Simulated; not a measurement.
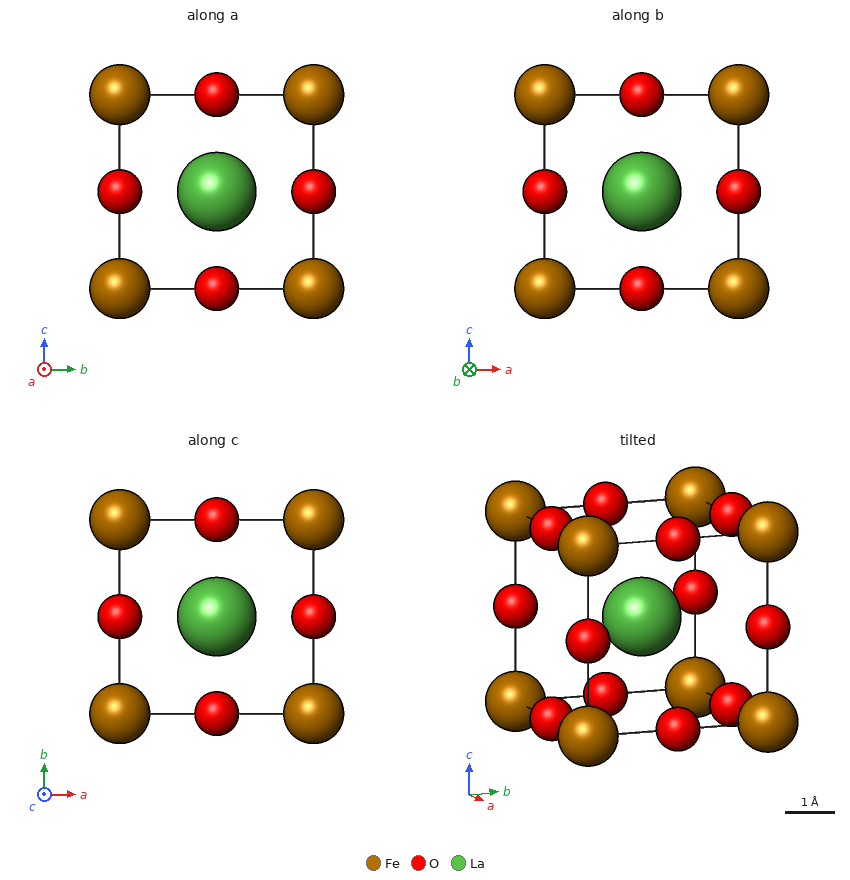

A spheres-only rendering, viewed along the a axis, along the b axis, along the c axis and slightly off an axis. The frame is the conventional unit cell; atoms at its boundary are shown with their periodic copies.

Lattice parameters: a = 4.010 Å, b = 4.010 Å, c = 4.010 Å, α = 90.00°, β = 90.00°, γ = 90.00°.

### Reconstruct the structure as a table of Wyckoff sites.

Space group Pm-3m (No. 221).
```tsv
atom	site	x	y	z
Fe	1a	0.0000	0.0000	0.0000
O	3d	0.5000	0.0000	0.0000
La	1b	0.5000	0.5000	0.5000
```

The structure is a generated cell, made by putting these elements into a known structure type (the compound may or may not exist in this form); no relaxation was done. A calculation with the program used it as input.

At this level of theory the cell isn't at rest (stretched, at -14 GPa), so its distances can differ from those at equilibrium, the more so the softer the solid.

Time and hardware: the run behind this (10 atoms in its input) took 48 s on 2 threads (processor not recorded). The program was a development build.
